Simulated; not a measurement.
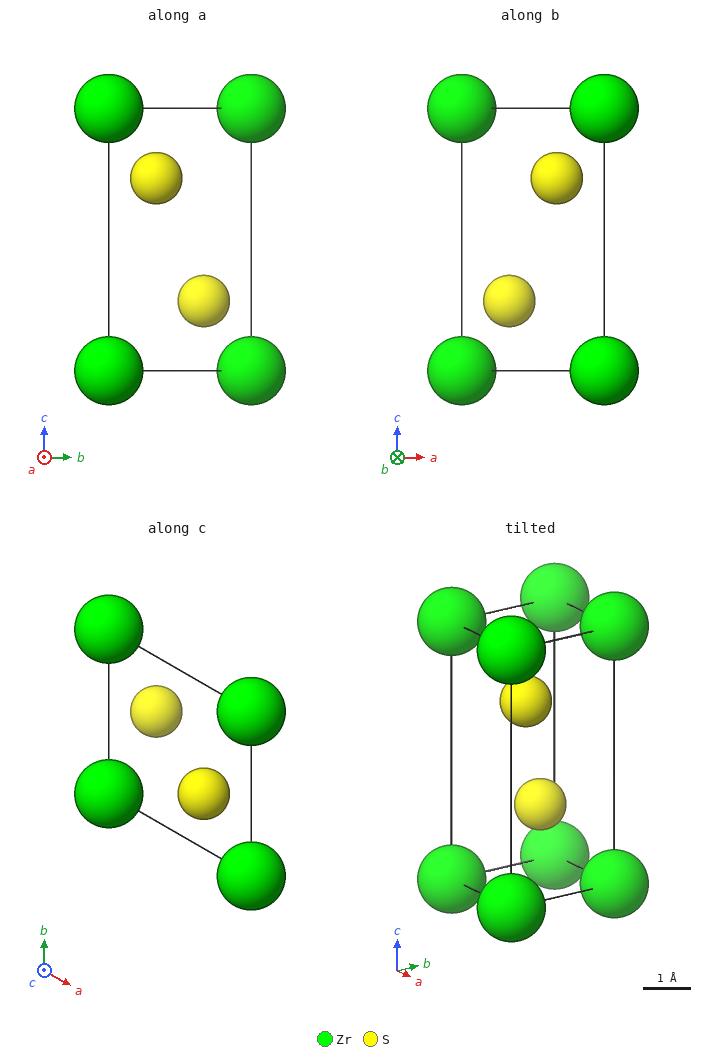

Spheres-only representation of a periodic structure, projected along the a axis, along the b axis, along the c axis and slightly off an axis. Lines trace the edges of the conventional unit cell.

Lattice parameters: a = 3.5274 Å, b = 3.5274 Å, c = 5.6226 Å, α = 90.000°, β = 90.000°, γ = 120.000°.

Question: Reconstruct the structure as a CIF in P1 with every atom of the cell, with free fractional coordinates to two decimals.

Answer:
```cif
data_structure
_symmetry_space_group_name_H-M 'P 1'
_symmetry_Int_Tables_number 1
_cell_length_a 3.5274
_cell_length_b 3.5274
_cell_length_c 5.6226
_cell_angle_alpha 90.000
_cell_angle_beta 90.000
_cell_angle_gamma 120.000
_cell_volume 60.59
loop_
_atom_site_label
_atom_site_type_symbol
_atom_site_fract_x
_atom_site_fract_y
_atom_site_fract_z
_atom_site_occupancy
Zr1 Zr 0.00 0.00 0.00 1
S1 S 0.3333 0.6667 0.27 1
S2 S 0.6667 0.3333 0.73 1
```

It goes back to a structure type filled with these elements by a generator (whether the compound takes this form wasn't checked). The cell was then strained or its atoms displaced on purpose. It was run through an electronic-structure code as a DFT input.

The run behind this (3 atoms in its input) took 2.7 min of wall time on 2 threads of AMD EPYC 7R13 (Zen 3), with a peak memory of 2.3 GiB. The command was `dft run input.yaml --threads 2 --pin off --max-ram 20275MiB --backend cpu --events-out ev --progress --plain --runs-dir out`. The host was shared, so the time is rough. The program was a development build.
